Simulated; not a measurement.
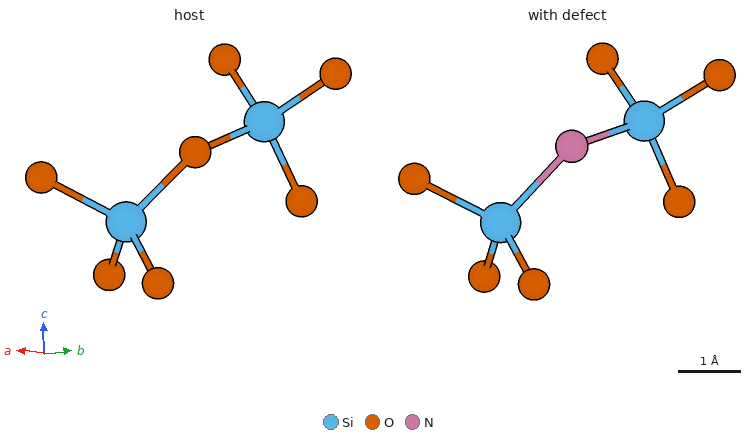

Left: perfect SiO2. Right: the same region with one point defect, after relaxing the atoms in a supercell of 72 sites. Style: ball-and-stick. Shown: the atoms within 3.3 Å of one point, from a free direction.

Level of theory: DFT, PBEsol, PAW, plane waves. (plane-wave cutoff 420 eV; k-point mesh 1 × 1 × 1; mesh shifted by (0.25, 0.25, 0.25); collinear spin) Fermi-Dirac smearing of 0.01 eV. The axes drawn are those of the host's conventional cell.

> What kind of defect was made?

An oxygen atom is replaced by nitrogen.

The charge state of the cell is 0.

> What does the relaxation do around it?

In the host the O atom has 2 Si at 1.62 Å; the N atom ends with 2 Si at 1.71 Å. Of the host's atoms, an oxygen atom moves furthest from its site, by 0.11 Å. The N atom itself moves about 0.16 Å from where it was put, the exact value depending on how a shift of the host is counted. The cell's net moment is 1.00 μB.

Timing: the PBEsol relaxation behind this (72 atoms in its input) needed 4.4 s (wall time) on one NVIDIA GB200 GPU, with 8 threads of Arm Neoverse V2. The machine was shared, so the time is rough. The program was a development build.
